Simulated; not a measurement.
**How much does Al in Co(0001), 2x2 scatter?**

How strong a scatterer is Al in Co(0001), 2x2, and does relaxation matter?

Method: plane-wave DFT, PBE, PAW files, collinear spin; ballistic transport by layer matching (Landauer), zero bias; PAW set soft_1, in the first sound run; inputs show where later runs differ.

### Step 1. The structure

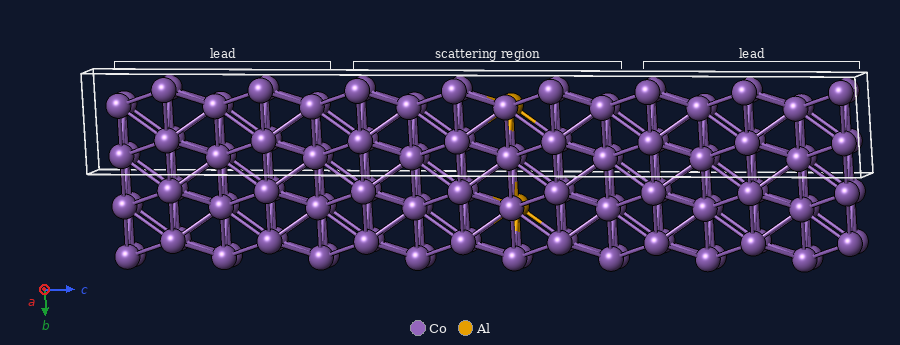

The cell as given, from the side, with the c axis across the page (cobalt purple, aluminium orange). 1×2×1 cells are drawn.

The cell holds 64 atoms: 63 Co and 1 Al. Its edges and angles: a = 5.011 Å, b = 5.011 Å, c = 32.714 Å, α = 90.0°, β = 90.0°, γ = 120.0°. It derives from Co. Regions: lead, 40 atoms (40 Co); scattering region, 24 atoms (23 Co and 1 Al). The structure is stacked along c, and the current runs across the ab planes.

### Step 2. Transmission at ideal sites

The defect sits in one plane of the supercell, all atoms on ideal sites; the layers about the cell's end are the lead. The mesh across the current, 12×12, is finer than the density's, because channels open and close sharply across the zone. Energies from -0.1 to 0.1 eV in steps of 0.05 eV are too few for the program's thermal sum, so it prints no conductance; for a metal the transmission near the Fermi level serves, at a fraction of the cost.

Input file input.yaml:

```yaml
crystal:
  lattice:
    - [5.0108, 0.0, 0.0]
    - [-2.5054, 4.3394800933, 0.0]
    - [0.0, 0.0, 32.7144]
  atoms:
    - { symbol: Co, position: [0.1666666667, 0.3333333333, 0.03125], spin: 2.0 }
    - { symbol: Co, position: [0.1666666667, 0.8333333333, 0.03125], spin: 2.0 }
    - { symbol: Co, position: [0.6666666667, 0.3333333333, 0.03125], spin: 2.0 }
    - { symbol: Co, position: [0.6666666667, 0.8333333333, 0.03125], spin: 2.0 }
    - { symbol: Co, position: [0.3333333333, 0.1666666667, 0.09375], spin: 2.0 }
    - { symbol: Co, position: [0.3333333333, 0.6666666667, 0.09375], spin: 2.0 }
    - { symbol: Co, position: [0.8333333333, 0.1666666667, 0.09375], spin: 2.0 }
    - { symbol: Co, position: [0.8333333333, 0.6666666667, 0.09375], spin: 2.0 }
    - { symbol: Co, position: [0.1666666667, 0.3333333333, 0.15625], spin: 2.0 }
    - { symbol: Co, position: [0.1666666667, 0.8333333333, 0.15625], spin: 2.0 }
    - { symbol: Co, position: [0.6666666667, 0.3333333333, 0.15625], spin: 2.0 }
    - { symbol: Co, position: [0.6666666667, 0.8333333333, 0.15625], spin: 2.0 }
    - { symbol: Co, position: [0.3333333333, 0.1666666667, 0.21875], spin: 2.0 }
    - { symbol: Co, position: [0.3333333333, 0.6666666667, 0.21875], spin: 2.0 }
    - { symbol: Co, position: [0.8333333333, 0.1666666667, 0.21875], spin: 2.0 }
    - { symbol: Co, position: [0.8333333333, 0.6666666667, 0.21875], spin: 2.0 }
    - { symbol: Co, position: [0.1666666667, 0.3333333333, 0.28125], spin: 2.0 }
    - { symbol: Co, position: [0.1666666667, 0.8333333333, 0.28125], spin: 2.0 }
    - { symbol: Co, position: [0.6666666667, 0.3333333333, 0.28125], spin: 2.0 }
    - { symbol: Co, position: [0.6666666667, 0.8333333333, 0.28125], spin: 2.0 }
    - { symbol: Co, position: [0.3333333333, 0.1666666667, 0.34375], spin: 2.0 }
    - { symbol: Co, position: [0.3333333333, 0.6666666667, 0.34375], spin: 2.0 }
    - { symbol: Co, position: [0.8333333333, 0.1666666667, 0.34375], spin: 2.0 }
    - { symbol: Co, position: [0.8333333333, 0.6666666667, 0.34375], spin: 2.0 }
    - { symbol: Co, position: [0.1666666667, 0.3333333333, 0.40625], spin: 2.0 }
    - { symbol: Co, position: [0.1666666667, 0.8333333333, 0.40625], spin: 2.0 }
    - { symbol: Co, position: [0.6666666667, 0.3333333333, 0.40625], spin: 2.0 }
    - { symbol: Co, position: [0.6666666667, 0.8333333333, 0.40625], spin: 2.0 }
    - { symbol: Co, position: [0.3333333333, 0.1666666667, 0.46875], spin: 2.0 }
    - { symbol: Co, position: [0.3333333333, 0.6666666667, 0.46875], spin: 2.0 }
    - { symbol: Co, position: [0.8333333333, 0.1666666667, 0.46875], spin: 2.0 }
    - { symbol: Co, position: [0.8333333333, 0.6666666667, 0.46875], spin: 2.0 }
    - { symbol: Al, position: [0.1666666667, 0.3333333333, 0.53125] }
    - { symbol: Co, position: [0.1666666667, 0.8333333333, 0.53125], spin: 2.0 }
    - { symbol: Co, position: [0.6666666667, 0.3333333333, 0.53125], spin: 2.0 }
    - { symbol: Co, position: [0.6666666667, 0.8333333333, 0.53125], spin: 2.0 }
    - { symbol: Co, position: [0.3333333333, 0.1666666667, 0.59375], spin: 2.0 }
    - { symbol: Co, position: [0.3333333333, 0.6666666667, 0.59375], spin: 2.0 }
    - { symbol: Co, position: [0.8333333333, 0.1666666667, 0.59375], spin: 2.0 }
    - { symbol: Co, position: [0.8333333333, 0.6666666667, 0.59375], spin: 2.0 }
    - { symbol: Co, position: [0.1666666667, 0.3333333333, 0.65625], spin: 2.0 }
    - { symbol: Co, position: [0.1666666667, 0.8333333333, 0.65625], spin: 2.0 }
    - { symbol: Co, position: [0.6666666667, 0.3333333333, 0.65625], spin: 2.0 }
    - { symbol: Co, position: [0.6666666667, 0.8333333333, 0.65625], spin: 2.0 }
    - { symbol: Co, position: [0.3333333333, 0.1666666667, 0.71875], spin: 2.0 }
    - { symbol: Co, position: [0.3333333333, 0.6666666667, 0.71875], spin: 2.0 }
    - { symbol: Co, position: [0.8333333333, 0.1666666667, 0.71875], spin: 2.0 }
    - { symbol: Co, position: [0.8333333333, 0.6666666667, 0.71875], spin: 2.0 }
    - { symbol: Co, position: [0.1666666667, 0.3333333333, 0.78125], spin: 2.0 }
    - { symbol: Co, position: [0.1666666667, 0.8333333333, 0.78125], spin: 2.0 }
    - { symbol: Co, position: [0.6666666667, 0.3333333333, 0.78125], spin: 2.0 }
    - { symbol: Co, position: [0.6666666667, 0.8333333333, 0.78125], spin: 2.0 }
    - { symbol: Co, position: [0.3333333333, 0.1666666667, 0.84375], spin: 2.0 }
    - { symbol: Co, position: [0.3333333333, 0.6666666667, 0.84375], spin: 2.0 }
    - { symbol: Co, position: [0.8333333333, 0.1666666667, 0.84375], spin: 2.0 }
    - { symbol: Co, position: [0.8333333333, 0.6666666667, 0.84375], spin: 2.0 }
    - { symbol: Co, position: [0.1666666667, 0.3333333333, 0.90625], spin: 2.0 }
    - { symbol: Co, position: [0.1666666667, 0.8333333333, 0.90625], spin: 2.0 }
    - { symbol: Co, position: [0.6666666667, 0.3333333333, 0.90625], spin: 2.0 }
    - { symbol: Co, position: [0.6666666667, 0.8333333333, 0.90625], spin: 2.0 }
    - { symbol: Co, position: [0.3333333333, 0.1666666667, 0.96875], spin: 2.0 }
    - { symbol: Co, position: [0.3333333333, 0.6666666667, 0.96875], spin: 2.0 }
    - { symbol: Co, position: [0.8333333333, 0.1666666667, 0.96875], spin: 2.0 }
    - { symbol: Co, position: [0.8333333333, 0.6666666667, 0.96875], spin: 2.0 }
magnetization:
  spin_polarized: true
kpoints:
  mp_grid: { grid: [5, 5, 1] }
hamiltonian:
  xc: pbe
  pseudopotentials: { kind: paw, paw: { folder: soft_1 } }
scf:
  occupations: { method: fermi_dirac, width: 0.1 }
output:
  transmission: { leads: [[0, 8]], kmesh: [12, 12], e_range: [-0.1, 0.1], de: 0.05 }
  write_potential: true
  write_density: true
  volumetric_format: npy
  elf: true
```

The run is started by

```
dft run input.yaml --threads 4 --pin off --max-ram 15360MiB --backend cpu --events-out ev --progress --plain --runs-dir out
```

Numbers of over 12 decimals in the logs are rounded to 6 here.

The program printed:

```text
Engine: dft, aarch64-unknown-linux-gnu
Pseudopotentials: kind: paw
Pseudopotential: Co, paw, valence charge 17, recommended cutoff 420 eV (normal), soft_1/Co.paw
Pseudopotential: Al, paw, valence charge 3, recommended cutoff 420 eV (normal), soft_1/Al.paw
Functional definition: PBE
  parameter kappa = 0.804
  parameter beta = 0.066725
  exchange = pbe_x(kappa = kappa, mu = beta*pi^2/3)
  correlation = pbe_c(beta = beta)
Crystal: 64 atoms, lattice volume = 711.351 Å³
Basis set: ecut = 420 eV, 14011 PW (Γ)
Bands: 720, of which v1, the nominal top of the filled ones, is band 537 counted from 1 (536 counted from 0)
Symmetry: 12 space group operations
Space group: P-6m2 (ITA 187), of the structure as read, at distance tolerance 8.9e-5 Å
Magnetic group: BNS 187.209 (UNI 1439), of the structure as read, at distance tolerance 8.9e-5 Å
k-points: 5 of 25 (time reversal used)
Non-local potential: Co, projectors of the file, l = 0: 3, l = 1: 2, l = 2: 3, l = 3: 1
Non-local potential: Al, projectors of the file, l = 0: 2, l = 1: 2, l = 2: 1
PAW form: soft (Blöchl's): semilocal exchange-correlation on the pseudo side does not see the compensation charge
PAW one-centre angular grid: Co, 590 points (default); XC on 64 Gauss nodes
PAW one-centre angular grid: Al, 110 points (default); XC on 64 Gauss nodes
Initial density: superposition of atomic densities (chi_scale 0.1, normalization cell)
Starting moments: Σ|m| = 126 μB on 63 of 64 sites
Initial wavefunctions: pseudopotential atomic-orbital guess
Functional: x = pbe(κ = 0.804, μ = 0.219515), c = pbe(β = 0.066725)
SCF iter   1: F=—  HF=-323466.311057 eV  |F-HF|=—  |Δ(HF+E_count)|=         —  Δρ=5.96e-2 (↑4.40e-2 ↓5.96e-2)  dr2=5.45e1  dr2_m=1.93e0  M=108.896 μB ∫|m|=113.799 μB  β_m=0.30  ethr=3.10e-3  ⟨swp⟩=4.9  Hψ=25156  notcnv=0  defer=170
Mixer restart at iter 1: flushing history
preconditioner: auto → Kerker (q_TF=auto, 2.922 Å⁻¹)  [metal: Δε(μ)=0.001 eV  Ē_g=8.305 eV  σ=0.100 eV  W_gap=0.00  n_scr=312 (ndim 8)  ℏωp=33.2 eV  f_vac=0.000  D(μ)=59.98/eV (n_scr^D=694)]
spin=Collinear: Kerker preconditioning applied to the charge; magnetization (m = ρ↑ − ρ↓) channel mixes plain (no charge-response kernel on spin).
SCF iter   2: F=—  HF=-323445.708069 eV  |F-HF|=—  |Δ(HF+E_count)|=    2.06e1  Δρ=1.95e-2 (↑1.92e-2 ↓1.95e-2)  dr2=5.03e0  dr2_m=1.46e0  M=108.878 μB ∫|m|=115.121 μB  β_m=0.32  ethr=3.10e-3  ⟨swp⟩=2.7  Hψ=11572  notcnv=0  defer=979
SCF iter   3: F=—  HF=-323459.928569 eV  |F-HF|=—  |Δ(HF+E_count)|=    1.42e1  Δρ=2.00e-2 (↑2.00e-2 ↓1.41e-2)  dr2=3.29e0  dr2_m=6.70e-1  M=106.853 μB ∫|m|=114.354 μB  β_m=0.66  ethr=4.68e-4  ⟨swp⟩=2.0  Hψ=8276  notcnv=0  defer=981
SCF iter   4: F=—  HF=-323485.217169 eV  |F-HF|=—  |Δ(HF+E_count)|=    2.53e1  Δρ=1.79e-2 (↑1.79e-2 ↓1.54e-2)  dr2=4.91e0  dr2_m=3.52e-2  M=103.923 μB ∫|m|=113.628 μB  β_m=0.83  ethr=3.06e-4  ⟨swp⟩=2.6  Hψ=11244  notcnv=0  defer=981
SCF iter   5: F=—  HF=-323487.073474 eV  |F-HF|=—  |Δ(HF+E_count)|=    1.86e0  Δρ=6.19e-3 (↑4.61e-3 ↓6.19e-3)  dr2=1.71e0  dr2_m=1.57e-2  M=103.356 μB ∫|m|=113.532 μB  β_m=0.77  ethr=3.06e-4  ⟨swp⟩=2.1  Hψ=11403  notcnv=0  defer=996
SCF iter   6: F=—  HF=-323486.964797 eV  |F-HF|=—  |Δ(HF+E_count)|=   1.09e-1  Δρ=3.90e-3 (↑3.90e-3 ↓3.30e-3)  dr2=3.15e-1  dr2_m=4.70e-3  M=103.441 μB ∫|m|=113.595 μB  β_m=0.76  ethr=1.59e-4  ⟨swp⟩=2.0  Hψ=10511  notcnv=0  defer=1026
SCF iter   7: F=—  HF=-323487.017179 eV  |F-HF|=—  |Δ(HF+E_count)|=   5.24e-2  Δρ=1.18e-3 (↑1.10e-3 ↓1.18e-3)  dr2=1.37e-1  dr2_m=1.49e-3  M=103.349 μB ∫|m|=113.675 μB  β_m=0.76  ethr=2.93e-5  ⟨swp⟩=2.0  Hψ=11134  notcnv=0  defer=1008
SCF iter   8: F=—  HF=-323487.022439 eV  |F-HF|=—  |Δ(HF+E_count)|=         —  Δρ=8.59e-4 (↑6.60e-4 ↓8.59e-4)  dr2=8.26e-2  dr2_m=2.26e-4  M=103.311 μB ∫|m|=113.746 μB  β_m=0.76  ethr=1.28e-5  ⟨swp⟩=1.0  Hψ=7308  notcnv=0  defer=1010
SCF iter   9: F=—  HF=-323487.020841 eV  |F-HF|=—  |Δ(HF+E_count)|=   1.60e-3  Δρ=4.81e-4 (↑4.49e-4 ↓4.81e-4)  dr2=1.39e-2  dr2_m=2.41e-5  M=103.306 μB ∫|m|=113.756 μB  β_m=0.54  ethr=7.69e-6  ⟨swp⟩=1.0  Hψ=7308  notcnv=0  defer=1019
[...]
SCF iter  13: F=—  HF=-323487.019855 eV  |F-HF|=—  |Δ(HF+E_count)|=   6.27e-6  Δρ=3.77e-5 (↑2.48e-5 ↓3.77e-5)  dr2=2.54e-5  dr2_m=1.19e-6  M=103.309 μB ∫|m|=113.758 μB  β_m=0.44  ethr=4.35e-8  ⟨swp⟩=1.0  Hψ=7200  notcnv=0  defer=1024
SCF iter  14: F=—  HF=-323487.019855 eV  |F-HF|=—  |Δ(HF+E_count)|=   2.15e-7  Δρ=2.31e-5 (↑1.35e-5 ↓2.31e-5)  dr2=1.63e-5  dr2_m=6.47e-7  M=103.309 μB ∫|m|=113.759 μB  β_m=0.48  ethr=2.36e-9  ⟨swp⟩=2.0  Hψ=9970  notcnv=0  defer=1024
SCF iter  15: F=—  HF=-323487.019859 eV  |F-HF|=—  |Δ(HF+E_count)|=   4.24e-6  Δρ=1.53e-5 (↑1.08e-5 ↓1.53e-5)  dr2=9.94e-6  dr2_m=2.00e-7  M=103.310 μB ∫|m|=113.759 μB  β_m=0.50  ethr=1.52e-9  ⟨swp⟩=1.2  Hψ=7202  notcnv=0  defer=1024
SCF iter  16: F=—  HF=-323487.019861 eV  |F-HF|=—  |Δ(HF+E_count)|=   1.59e-6  Δρ=9.17e-6 (↑6.58e-6 ↓9.17e-6)  dr2=4.26e-6  dr2_m=4.29e-8  M=103.310 μB ∫|m|=113.758 μB  β_m=0.41  ethr=9.25e-10  ⟨swp⟩=2.0  Hψ=9714  notcnv=0  defer=1024
SCF iter  17: F=—  HF=-323487.019861 eV  |F-HF|=—  |Δ(HF+E_count)|=   1.56e-7  Δρ=3.15e-6 (↑1.07e-6 ↓3.15e-6)  dr2=3.64e-7  dr2_m=1.64e-8  M=103.310 μB ∫|m|=113.758 μB  β_m=0.59  ethr=3.96e-10  ⟨swp⟩=1.2  Hψ=7203  notcnv=0  defer=1024
SCF iter  18: F=—  HF=-323487.019861 eV  |F-HF|=—  |Δ(HF+E_count)|=   4.60e-8  Δρ=1.47e-6 (↑1.47e-6 ↓1.31e-6)  dr2=7.09e-8  dr2_m=1.46e-9  M=103.310 μB ∫|m|=113.758 μB  β_m=0.53  ethr=3.39e-11  ⟨swp⟩=2.3  Hψ=9322  notcnv=0  defer=1024
SCF iter  19: F=—  HF=-323487.019861 eV  |F-HF|=—  |Δ(HF+E_count)|=   2.15e-9  Δρ=1.31e-6 (↑4.53e-7 ↓1.31e-6)  dr2=9.77e-8  dr2_m=2.64e-9  M=103.310 μB ∫|m|=113.758 μB  β_m=0.77  ethr=6.61e-12  ⟨swp⟩=2.0  Hψ=9165  notcnv=0  defer=1024
SCF iter  20: F=—  HF=-323487.019861 eV  |F-HF|=—  |Δ(HF+E_count)|=   3.96e-9  Δρ=1.21e-6 (↑6.76e-7 ↓1.21e-6)  dr2=4.51e-8  dr2_m=1.00e-9  M=103.310 μB ∫|m|=113.758 μB  β_m=0.62  ethr=6.61e-12  ⟨swp⟩=1.7  Hψ=8425  notcnv=0  defer=1024
SCF iter  21: F=—  HF=-323487.019861 eV  |F-HF|=—  |Δ(HF+E_count)|=  5.24e-10  Δρ=1.66e-6 (↑3.97e-7 ↓1.66e-6)  dr2=1.75e-7  dr2_m=2.80e-9  M=103.310 μB ∫|m|=113.758 μB  β_m=0.66  ethr=4.20e-12  ⟨swp⟩=2.1  Hψ=8896  notcnv=0  defer=1024
SCF iter  22: F=-323487.019861 eV  HF=-323487.019861 eV  |F-HF|=1.26e-8  |Δ(HF+E_count)|=   1.05e-9  Δρ=5.71e-7 (↑1.67e-7 ↓5.71e-7)  dr2=1.32e-8  dr2_m=3.31e-10  M=103.310 μB ∫|m|=113.758 μB  ethr=4.20e-12  ⟨swp⟩=7.2  Hψ=28344  notcnv=0
SCF 1 converged in 22 iterations: F = -323487.019861 eV  dr2 = 1.32e-8
  greatest PAW one-centre occupation: 1.001 electrons in one spin orbital (limit 2), on the Co atom at site 34 (counted from 0), in its partial waves of l = 1
transmission: 160 of 1596 steps passed
transmission: 320 of 1596 steps passed
[...]
transmission: 1596 of 1596 steps passed
some or all of what a close reads of its open shells is tried by no SCF: some or all of their fillings by name were not asked, since the model of its bands would take too long in so large a cell. Whether a lower state lies along it is not known (a run that goes on reads the state that it goes on from)
SCF converged after 22 iterations
Magnetization: 103.3102 μB (588.6551 up, 485.3449 down)
Absolute magnetization: 113.8687 μB (∫|ρ↑−ρ↓|, with the PAW one-centre terms)
Spin contamination: 1.8525 ħ² per cell (⟨S²⟩ above its minimum at these occupations)
Per-site moments (μB) at R_I (Å): [(1.740941, 1.033141), (1.741767, 1.033141), (1.741767, 1.033141), (1.741767, 1.033141), (1.741950, 1.033141), (1.741950, 1.033141), (1.741950, 1.033141), (1.741920, 1.033141), (1.741434, 1.033141), (1.742528, 1.033141), (1.742528, 1.033141), (1.742528, 1.033141), (1.741769, 1.033141), (1.741769, 1.033141), (1.741769, 1.033141), (1.742628, 1.033141), (1.739550, 1.033141), (1.741943,  [...]
Free energy (F): -323487.019861 eV
Harris-Foulkes:  -323487.019861 eV  (|F-HF|=1.26e-8)
Internal energy: -323485.076718 eV  (E = F + TS)
E sigma→0 (E₀):  -323486.048290 eV
Entropy (-TS):   -1.943143 eV (-30.362 meV/atom)
Fermi energy:    18.065198 eV
--- Per-component energies (eV) ---
  E_band       = -15969.057834
  E_kinetic    = 18377.356775
  E_local      = -174790.106837  (includes V_loc(G=0)·N_el)
  E_nonlocal   = 27365.900642
  E_hartree    = 77733.736724
  E_xc         = -5838.169234
  E_vxc        = -7494.169735  (∫ρ·V_xc dr)
  E_paw        = -99465.244102  (= ΣΔE_a)
  E_vpaw       = -34895.508349  (= ΣTr[D̂ρ^β])
  E_aug_tail   = -0.001040  (compensation charges beyond the density's cutoff)
  E_ewald      = -166868.549646
  E_smearing   = -1.943143  (= −TS)
  E_closure    = -0.000000  (closes the sum)
  Σ components = -323487.019861   (vs F -323487.019861, Δ=0.00e0)
--- Band table (eV; the first three rows and the last of 10) ---
  k-point 0 ↑: bands = [... 533 lower, 17.3706, 17.3729, 17.3731, 17.3731, 17.3772, 17.3772, 17.3799, 17.3850, ... 179 higher]
  k-point 1 ↑: bands = [... 533 lower, 17.2147, 17.2184, 17.2184, 17.2191, 17.2235, 17.2264, 17.2328, 17.2351, ... 179 higher]
  k-point 2 ↑: bands = [... 533 lower, 16.9408, 16.9443, 16.9496, 16.9690, 16.9811, 16.9965, 17.0032, 17.0463, ... 179 higher]
  k-point 4 ↓: bands = [... 533 lower, 18.8190, 18.8238, 18.8658, 18.8858, 18.8890, 18.9027, 18.9041, 18.9071, ... 179 higher]
--- Transmission ---
  basis      : 199 plane waves across, 42 finite elements along
  points     : 19, standing for a mesh of 12 x 12
  energies   : 5 from -0.100000 to 0.100000 eV about the Fermi level, 0.050000 eV apart; the leads are filled to 0.000000 eV, and channels, transmission and decay are at 0.000000 eV
  crystal 0  : Co8, at the sites [0, 8], period 4.0893 Å, over 30.67 Å; its Hamiltonian steps by up to 0.6 meV
    offset         : up to 0.0000 Å between an atom of the period and one for which it stands
    channels       : 2.333333e0 up, 5.006944e0 down
    conductance    : none, the energies end too early or step too widely for 300 K: set another output.transmission.e_range or a lower de, or, where they end at an eighth of basis.ecutwfc, a higher one
    slowest decay  : 0.1125 /Å at (0.0000, 0.0000)
  junction   : crystal 0 to crystal 0, 1.35 to 29.97 Å
    transmission   : 2.100369e0 up, 2.759863e0 down
    conductance    : none, the energies end too early or step too widely for 300 K: set another output.transmission.e_range or a lower de, or, where they end at an eighth of basis.ecutwfc, a higher one
```

Elapsed: 23 min, on 4 threads of Arm Neoverse V1, shared host; peak memory 6.7 GiB; 87 min of CPU time.

The column dr2 measures how far the density is from self-consistency, as an energy; F and HF (Harris–Foulkes) agree once it is small.

This step gave:

| Quantity | Value |
| --- | --- |
| free energy | -323487.0199 eV |
| energy at zero smearing | -323486.0483 eV |
| Fermi energy | 18.07 eV |
| magnetization | 103.3 μB |
| absolute magnetization | 113.9 μB |
| cell area | 21.74 Å² |
| transmission, spin up | 2.100 |
| transmission, spin down | 2.760 |
| open channels, spin up | 2.333 |
| open channels, spin down | 5.007 |
| step of the lead's potential | 0.6 meV |

Per spin. The transmission, zone mean by energy, zero at the Fermi level:

```tsv
energy (eV)	T up	T down
-0.1000	2.06	2.96
-0.0500	2.09	2.85
0.0000	2.10	2.76
0.0500	2.05	2.74
0.1000	2.03	2.89
```

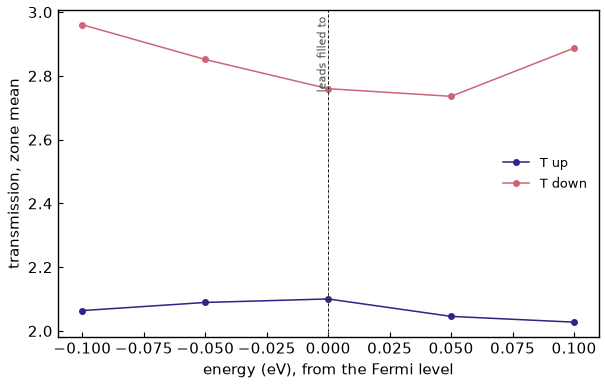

Transmission, zone mean against energy.

Per spin. The open channels, zone mean by energy, zero at the Fermi level:

```tsv
energy (eV)	lead up	lead down
-0.1000	2.33	5.24
-0.0500	2.33	5.17
0.0000	2.33	5.01
0.0500	2.29	5.22
0.1000	2.29	5.34
```

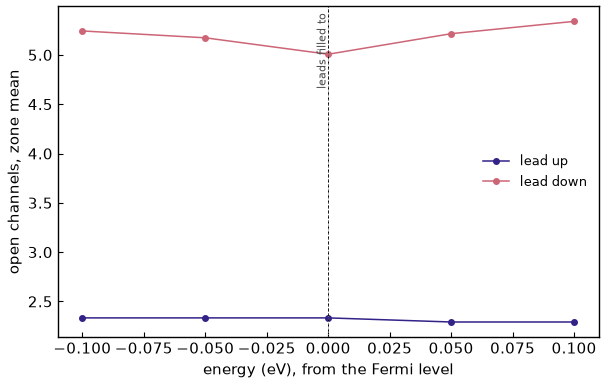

Open channels, zone mean against energy.

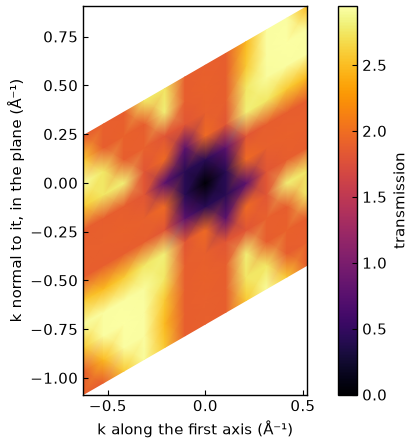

Transmission over k1 and k2. At 0.0000 eV from the Fermi level, spin up.

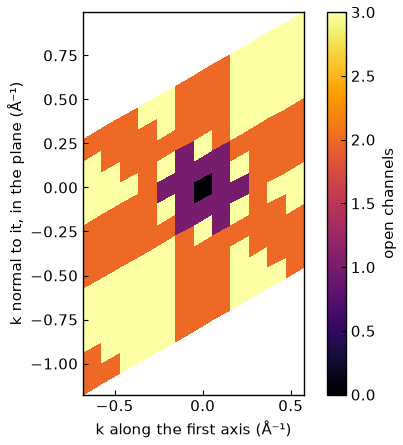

Open channels over k1 and k2. At 0.0000 eV from the Fermi level, spin up.

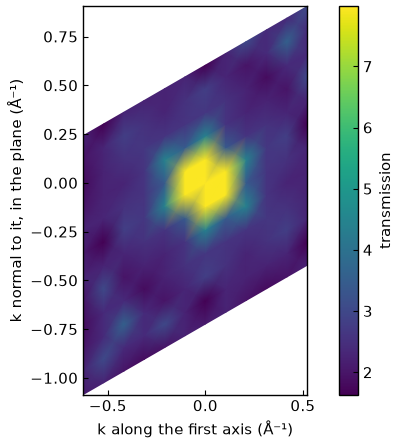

Transmission over k1 and k2. At 0.0000 eV from the Fermi level, spin down.

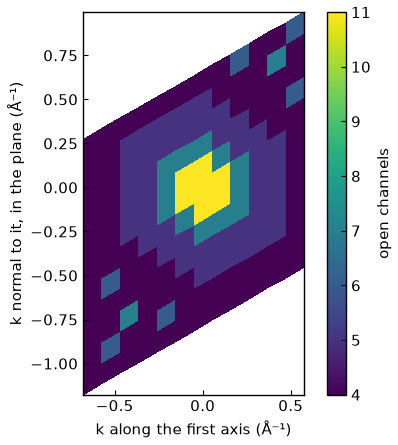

Open channels over k1 and k2. At 0.0000 eV from the Fermi level, spin down.

(Part 1 of 3 ends here.)

[Logs are printed without paths, hosts, clocks, repeated set-up lines and the standing remarks that a program may print on its own settings, such as how far it seeks lower states.]

[Hosts, paths, dates, database ids (printed as entryN), source tags and the programs' standing remarks are cut or masked in the printed files.]
